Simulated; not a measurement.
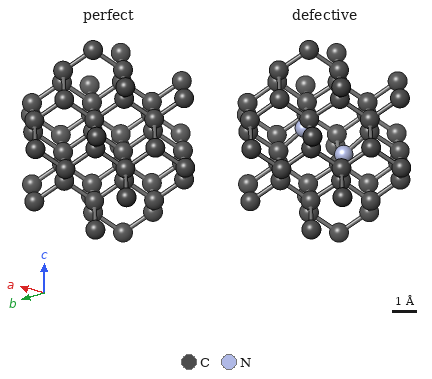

Left: perfect C. Right: the same region with a pair of point defects, after relaxing the atoms in a supercell of 64 sites. Style: ball-and-stick. Shown: the atoms within 4.1 Å of one point, from a free direction.

The calculation used DFT, PBEsol, PAW, plane waves. Settings: plane-wave cutoff 420 eV; k-point mesh 1 × 1 × 1; mesh shifted by (0.25, 0.25, 0.25); collinear spin. Fermi-Dirac smearing of 0.01 eV. A uniform background neutralises the charged cell. The axes drawn are those of the host's conventional cell.

Question: Which defect is it?

Answer: Two carbon atoms are replaced by nitrogen, the two sites 1.5 Å apart.

The charge state of the cell is +1.

Question: How does the lattice respond?

Answer: One site: in the host the C atom has 4 C at 1.54 Å; the N atom ends with 3 C at 1.47 Å. The other site: in the host the C atom has 4 C at 1.54 Å; the N atom ends with 3 C at 1.47 Å. Of the host's atoms, a carbon atom moves furthest from its site, by 0.05 Å. The N atom itself moves about 0.24 Å from where it was put, the exact value depending on how a shift of the host is counted. The N atom itself moves about 0.24 Å from where it was put, the exact value depending on how a shift of the host is counted. The cell's net moment is 1.00 μB.

Limits of the set-up: the periodic images lie only 7.1 Å apart, so the values are limited by the cell's size; the cell is charged, on a uniform background, and energies carry no finite-size correction.

Time and hardware: the PBEsol relaxation behind this (64 atoms in its input) needed 25 s on 7 threads of Arm Neoverse V2. Launch command: `dft run in.yaml --threads 7 --pin off --max-ram 13300MiB --runs-dir r --events-out ev --progress --plain`. The machine was shared, and the program was a development build.
